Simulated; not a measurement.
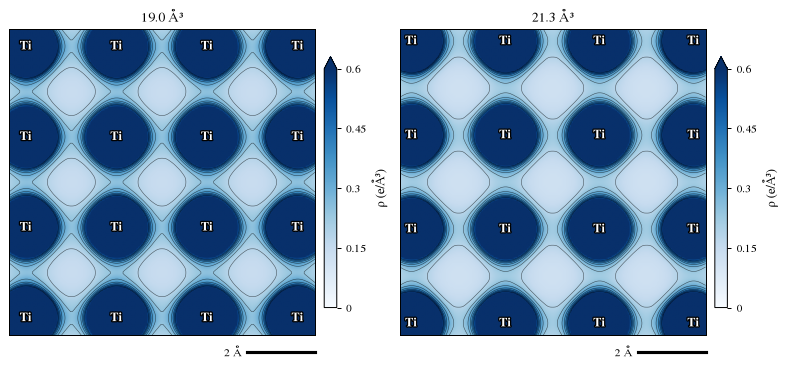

Ti. The valence charge density (pseudo) of cells scaled evenly to different volumes (given per atom above each panel), on the (010) plane of each (indices in the axes of the cell below), at one length scale and on one colour scale.

A generated structure, not necessarily the stable one; computed without spin polarisation.

Level of theory: DFT, revPBE, plane waves (420 eV) with PAW, scalar-relativistic.

The density is the valence pseudo-density of a PAW calculation; it isn't the true density close to the nuclei.

The largest cell:

```xyz
1
Lattice="2.7713 0.0000 0.0000 0.0000 2.7713 0.0000 0.0000 0.0000 2.7713" Properties=species:S:1:pos:R:3 pbc="T T T"
Ti    0.0000    0.0000    0.0000
```

| volume (Å³/atom) | Ti–Ti contact in the plane (Å) | ρ at its midpoint (e/Å³) | pressure (GPa) | 
| --- | --- | --- | --- |
| 19.00 | 2.669 | 0.249 | −0.1 | 
| 19.76 | 2.704 | ? | ? | 
| 21.28 | 2.771 | 0.219 | −6.9 | 

Q: What values belong in the row with question marks?

A: Over the known rows ln ρ falls by 1.26 per Å of Ti–Ti distance (the line through the two), which gives 0.238 e/Å³ at 2.704 Å; the calculation gives 0.238 e/Å³. For the pressure, a straight line in volume between the neighbouring rows gives −2.4 GPa; the calculation gives −2.8, lower because pressure rises ever faster on compression.

Time and hardware: 3 timed runs behind this (revPBE equation of state) needed 0.72 to 0.74 s of wall time each, on 2 threads (processor not recorded). The program was a development build.
